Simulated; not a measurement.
# Calculations on ZrS2

**1. Relaxation**

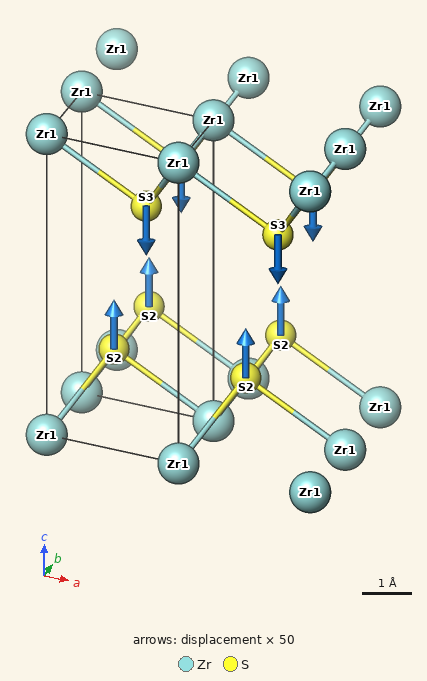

A relaxation of solid ZrS₂ (built on the CdI2 type). The starting structure is drawn; blue arrows show the displacements (the part carried along by the change of the cell is left out), 50 times their true length.

A ball-and-stick model of the cell of the calculation, repeated 2 × 2 × 1 with one cell outlined, seen slightly off an axis.

Case: volume × 0.945.

Level of theory: DFT PBE, scalar-relativistic, plane waves, PAW.

The input:
```yaml
crystal:
  lattice:
    - [3.6627373883, 0.0, 0.0]
    - [-1.8313686942, 3.1720236257, 0.0]
    - [0.0, 0.0, 6.4646314391]
  atoms:
    - { symbol: Zr, position: [0.0, 0.0, 0.0] }
    - { symbol: S, position: [0.3333333333, 0.6666666667, 0.2231312702] }
    - { symbol: S, position: [0.6666666667, 0.3333333333, 0.7768687298] }
basis:
  ecutwfc: 420
  ecutrho_ratio: 4
kpoints:
  mp_grid: { grid: [10, 10, 6] }
hamiltonian:
  xc: pbe
scf:
  occupations: { method: gaussian, width: 0.05 }
output:
  forces: true
  stress: true
  eigenvalues: true
relax:
  f_tol: 0.01
  max_steps: 40
  cell: { stress_tol: 0.1, fix: [volume] }
```

Run as
```bash
dft run input.yaml --threads 4 --pin off --max-ram 7168MiB --backend cpu --events-out ev --progress --plain --runs-dir out
```

Describe the change and its energy.

Answer. Over 2 accepted moves (3 points after the start) the energy falls by 1.5 meV per atom. The largest force component goes from 0.18 to 0.0048 eV/Å. The pressure goes from 1.45 to 0.21 GPa. At 1 point the geometry stayed and the basis and grid were re-selected for the new cell (energy shift of less than 0.05 meV per atom at most each time). The largest moves relative to the cell, 0.021 Å, are those of S2 and S3. S2 goes along +c. Zr stays in place. The drawn cell changes at constant volume: a = b 3.663 → 3.680 Å (+0.5 %), c 6.465 → 6.404 Å (−0.9 %). Some distances before and after: Zr1–S2 2.560 → 2.572 Å. The space group stays P-3m1 (No. 164).

Limits of the set-up: without a dispersion correction the spacing of layers or molecules that only dispersion holds together is unreliable.

**2. Relaxation**

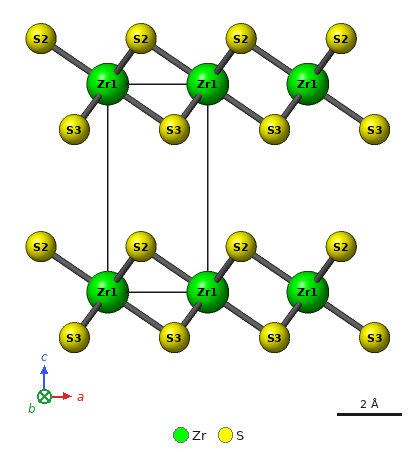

This is the input geometry for a relaxation of solid ZrS$_{2}$ (built on the CdI2 type). Style: ball-and-stick. Shown: the cell of the calculation, repeated 2 × 1 × 1 with one cell outlined, along the b axis.

Case: volume × 0.960.

Level of theory: DFT PBE, scalar-relativistic, plane waves, PAW.

The input:
```yaml
crystal:
  lattice:
    - [3.6578553306, 0.0, 0.0]
    - [-1.8289276653, 3.1677956397, 0.0]
    - [0.0, 0.0, 6.5847866442]
  atoms:
    - { symbol: Zr, position: [0.0, 0.0, 0.0] }
    - { symbol: S, position: [0.3333333333, 0.6666666667, 0.2186968664] }
    - { symbol: S, position: [0.6666666667, 0.3333333333, 0.7813031336] }
basis:
  ecutwfc: 420
  ecutrho_ratio: 4
kpoints:
  mp_grid: { grid: [10, 10, 6] }
hamiltonian:
  xc: pbe
scf:
  occupations: { method: gaussian, width: 0.05 }
output:
  forces: true
  stress: true
  eigenvalues: true
relax:
  f_tol: 0.01
  max_steps: 40
  cell: { stress_tol: 0.1, fix: [volume] }
```

Launched with:
```bash
dft run input.yaml --threads 4 --pin off --max-ram 7168MiB --backend cpu --events-out ev --progress --plain --runs-dir out
```

Question: Where does the relaxation end?

Answer: Over 2 accepted moves (3 points after the start) the energy falls by 2.6 meV per atom. The largest force component goes from 0.23 to 0.0079 eV/Å. The pressure goes from 1.77 to 0.11 GPa. The SCF was repeated once at an unchanged geometry on a basis and grid sized afresh for the cell, which shifted the energy by less than 0.05 meV per atom at most. The largest moves relative to the cell, 0.029 Å, are those of S2 and S3. S2 goes along +c. Zr stays in place. The drawn cell changes at constant volume: a = b 3.658 → 3.682 Å (+0.7 %), c 6.585 → 6.499 Å (−1.3 %). Near-neighbour distances that change, for instance: Zr1–S2 2.556 → 2.573 Å. The space group stays P-3m1 (No. 164).

History of the run:

```tsv
step	E − E(0), meV/atom	largest force component, eV/Å	pressure, GPa	note
0	0.00	0.2349	1.77	
1	-1.05	0.2212	-0.66	
2	-2.63	0.0079	0.11	
3	-2.63	0.0079	0.11	same geometry, new basis
```

The structure at the end:

```
CELL_PARAMETERS angstrom
3.68201 0.00000 0.00000
-1.84101 3.18872 0.00000
0.00000 0.00000 6.49866
ATOMIC_POSITIONS crystal
Zr 0.00000 0.00000 0.00000
S 0.33333 0.66667 0.22313
S 0.66667 0.33333 0.77687
```

The end point in the same view:

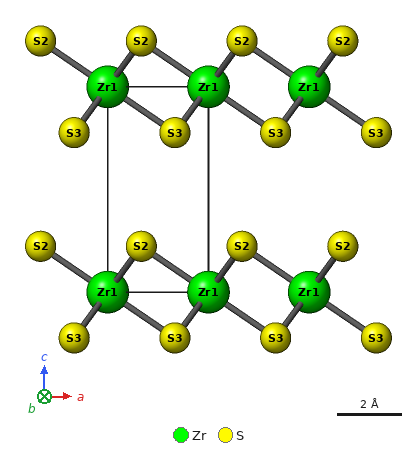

Limits of the set-up: without a dispersion correction the spacing of layers or molecules that only dispersion holds together is unreliable.

**3. Distortion**

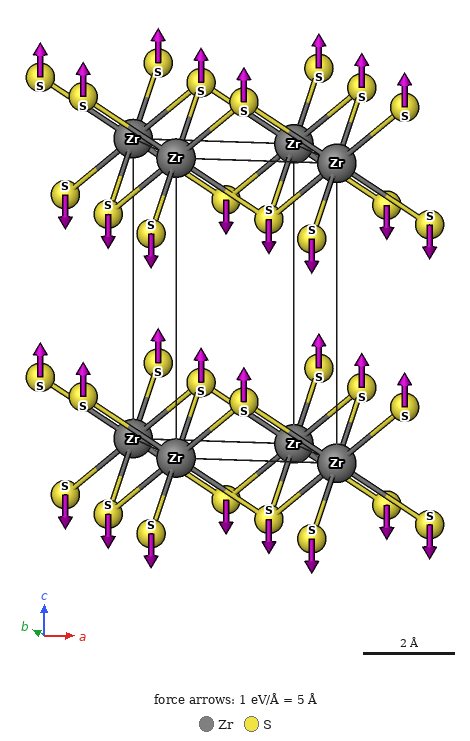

A changed version of a crystal of ZrS2 (built on the CdI2 type), with the computed forces as purple arrows. Besides, the cell is strained by −1.0 % along c and none across it (volume −1.0 %). The picture is a ball-and-stick view of the cell of the calculation, seen slightly off an axis.

Theory: DFT PBE, scalar-relativistic, plane waves, PAW. (plane-wave cutoff 420 eV; k-point mesh 10 × 10 × 6; occupations gaussian; smearing width 0.05 eV; no spin polarisation)

Describe the distortion and the response.

The atoms keep their fractional coordinates. No relaxation follows. Near-neighbour distances before and after: S–Zr 2.574 → 2.566 Å. The space group stays P-3m1 (No. 164). The energy changes by less than 1 meV per atom. The pressure goes from 0.0 to 0.7 GPa. The principal stresses (compression positive) are 0.9 GPa along c and 0.6 GPa across it. The largest forces, 0.16 eV/Å, act on 2 S atoms of the calculation's cell.

Limits of the set-up: without a dispersion correction the spacing of layers or molecules that only dispersion holds together is unreliable.
